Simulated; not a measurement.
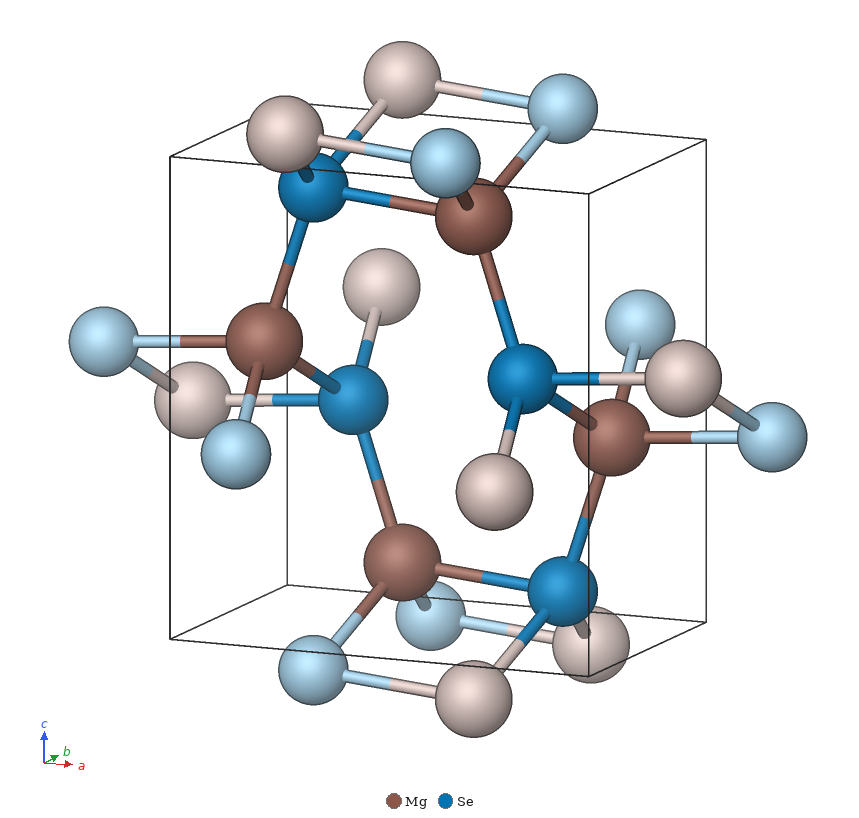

Drawn in the ball-and-stick manner and seen slightly off an axis. The wireframe shows the conventional unit cell. Periodic images bonded to atoms of the box are shown as well, in fainter colours.

MgSe, space group Pnma (No. 62), a = 6.891 Å, b = 4.402 Å, c = 7.427 Å, α = 90.00°, β = 90.00°, γ = 90.00°. Its origin is a structure type filled with these elements by a generator (whether the compound takes this form wasn't checked). Earlier steps of the study may have refined or changed the cell and positions. An electronic-structure calculation with the program was run on it.

This one geometry was computed with an electronic-structure code (DFT, plane waves, PAW) at three levels of theory: PBEsol, PBE and r2SCAN.

**How does the band gap change with the level of theory?**

PBEsol: a gap of 2.25 eV, direct; PBE: a gap of 2.39 eV, direct; r2SCAN: a gap of 3.03 eV, direct.

**Collect the results in a table.**

| level | cutoff (eV) | k-mesh of the run's cell | gap (eV) | pressure (GPa) |
| --- | --- | --- | --- | --- |
| PBEsol | 420 | 4×6×4 | 2.25 | -1.2 |
| PBE | 420 | 4×6×4 | 2.39 | 0.0 |
| r2SCAN | 500 | 4×6×4 | 3.03 | -1.1 |

Gaps are taken on the k-mesh, the band path or extra points of each run.

Wall times with 8 atoms in the input: PBEsol single point, 49 s; PBE single point, 58 s; r2SCAN single point, 87 s. They ran on 4 threads of Arm Neoverse V2. Launch command: `dft run input.yaml --threads 4 --pin off --max-ram 8192MiB --backend cpu --events-out ev --progress --plain --runs-dir out`. Each time covers all that its run computed. The hosts were shared with other jobs. The program was a development build.
